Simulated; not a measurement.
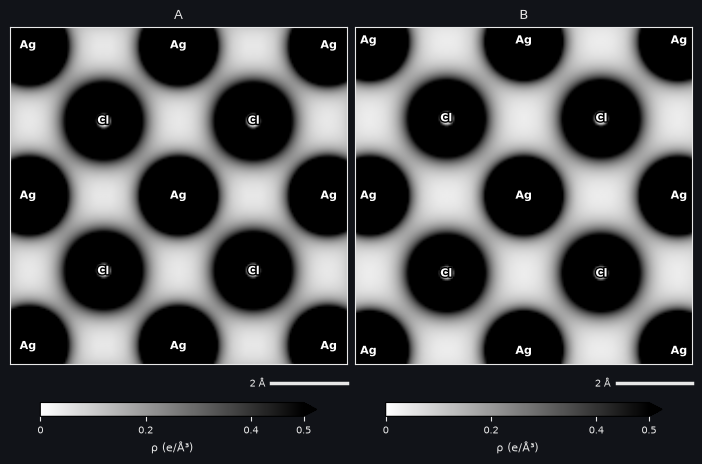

AgCl. The valence pseudo-density of two cells that differ in size, on the (011) plane of each (indices in the axes of the calculation cell), at one length scale and on one colour scale: B has 24.3 Å³ an atom and A 22.1.

Space group Fm-3m; a structure generated by program, which may or may not match a known phase.

Theory: DFT PBE, scalar-relativistic, plane waves, PAW.

The density is the valence pseudo-density of a PAW calculation; it isn't the true density close to the nuclei.

The larger cell:

```cif
data_structure
_symmetry_space_group_name_H-M 'P 1'
_symmetry_Int_Tables_number 1
_cell_length_a 4.0962
_cell_length_b 4.0962
_cell_length_c 4.0962
_cell_angle_alpha 60.000
_cell_angle_beta 60.000
_cell_angle_gamma 60.000
_cell_volume 48.60
loop_
_atom_site_label
_atom_site_type_symbol
_atom_site_fract_x
_atom_site_fract_y
_atom_site_fract_z
_atom_site_occupancy
Ag1 Ag 0.00000 0.00000 0.00000 1
Cl1 Cl 0.50000 0.50000 0.50000 1
```

The smaller cell: a = 3.968 Å, b = 3.968 Å, c = 3.968 Å, α = 60.00°, β = 60.00°, γ = 60.00°.

> What does the compression do to the bonding and the properties?

From the larger cell to the smaller, the shortest Ag–Cl contact goes from 2.90 to 2.81 Å, and the density at its midpoint from 0.18 to 0.21 e/Å³; the pressure goes from −3.1 to 0.0 GPa; the Kohn–Sham gap goes from 0.98 eV to 0.92 eV.

Of two timed runs behind this (PBE single point; inputs of 2 atoms), the shorter took 3.7 s of wall time and the longer 28 s, on one thread of Intel Xeon at 2.5 GHz (Skylake/Cascade Lake). Launch command: `dft run input.yaml --threads 1 --pin off --max-ram 2560MiB --backend cpu --events-out ev --progress --plain --runs-dir out`. The hosts were shared, and the program was a development build.
